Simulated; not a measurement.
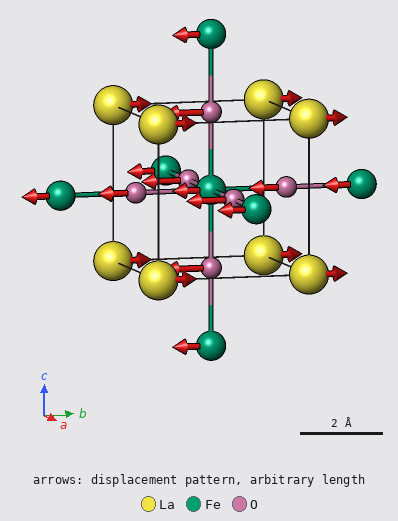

Phonons of solid LaFeO3 (a generated structure), space group Pm-3m (No. 221), at the zone centre. The optical levels lie at 85 (×3), 233 (×3), 333 (×3), 595 (×3) cm⁻¹. One mode is drawn. The red arrows give the relative displacements of the atoms. The picture is a ball-and-stick view of the cell of the calculation, seen slightly off an axis. Only the shorter bonds are drawn.

The calculation used DFT PBE, scalar-relativistic, plane waves, PAW. (plane-wave cutoff 420 eV; k-point mesh 10 × 10 × 10; occupations gaussian; smearing width 0.2 eV; collinear spin)

The frequencies depend somewhat on the k-mesh and the smearing.

> Which of these frequencies is the drawn mode's?

The level at 85 cm⁻¹. This is the T₁u mode (triply degenerate; one member of the set is drawn), the lowest optical level, infrared-active by symmetry. All motion is along b; the kinetic energy is shared as La 42 %, O 35 %, Fe 23 %. In this calculation the crystal has no gap, so free carriers would screen its infrared response.

Run time: the PBE phonon run behind this took 10 min on one thread of Arm Neoverse V2, with a peak memory of 1.7 GiB. The command was `dft run input.yaml --threads 1 --pin off --max-ram 2560MiB --backend cpu --events-out ev --progress --plain --runs-dir out`. The host was shared with other jobs. The program was a development build.
